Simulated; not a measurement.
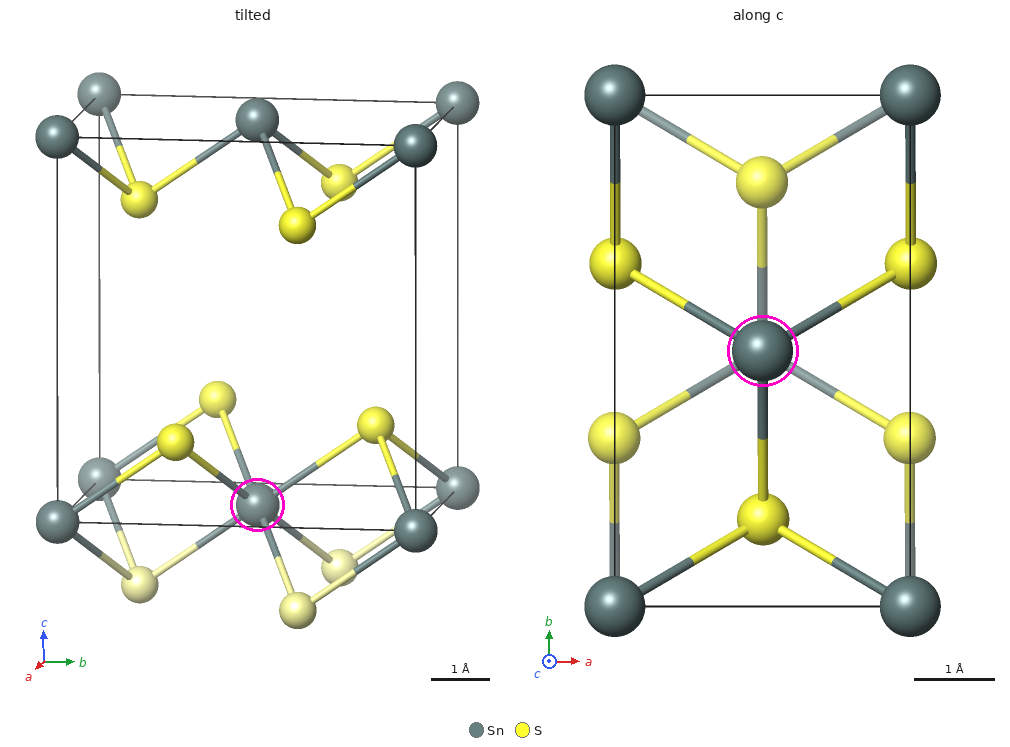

Shown here is a ball-and-stick view of the crystal, taken slightly off an axis and along the c axis. Thin lines show the unit cell, with boundary atoms drawn in all their periodic places. The neighbours of the ringed atom that lie outside the box are added in fainter colours.

Unit-cell dimensions: a = 3.702 Å, b = 6.408 Å, c = 6.904 Å, α = 89.01°, β = 89.70°, γ = 90.00°.

Bonds shown: S–Sn up to 3.17 Å (cut-off distances).

Find the formula by counting the atoms in the cell.

SnS₂. The cell holds 2 Sn, 4 S, counting shared atoms by their share.

Identify the circled atom and its coordination.

It is a tin atom, bonded to six S in an octahedral arrangement at about 2.6 Å.

What does the coordination shell of S look like?

Three Sn in a trigonal pyramidal arrangement at about 2.6 Å.

What do the bonds build: molecules, chains, layers or a framework?

The contacts within bonding distance build SnS2 layers parallel to (001).

Name the symmetric structure of which this is a distorted version.

Strictly the space group is P-1 (No. 2, within 0.01 Å). It is a distorted form of a primitive hexagonal structure, space group P-3m1 (No. 164) within 0.25 Å: cadmium iodide (CdI₂, 1T) type.

It derives from a structure type known for this compound. Relaxation method: DFT PBE, scalar-relativistic, plane waves, PAW.

Timing: the PBE cell relaxation behind this (6 atoms in its input) took 3.2 min of wall time on 2 threads of Arm Neoverse V2, with a peak memory of 0.77 GiB. Launch command: `dft run input.yaml --threads 2 --pin off --max-ram 2662MiB --backend cpu --events-out ev --progress --plain --runs-dir out`. The host was shared, so the time is rough. The program was a development build.
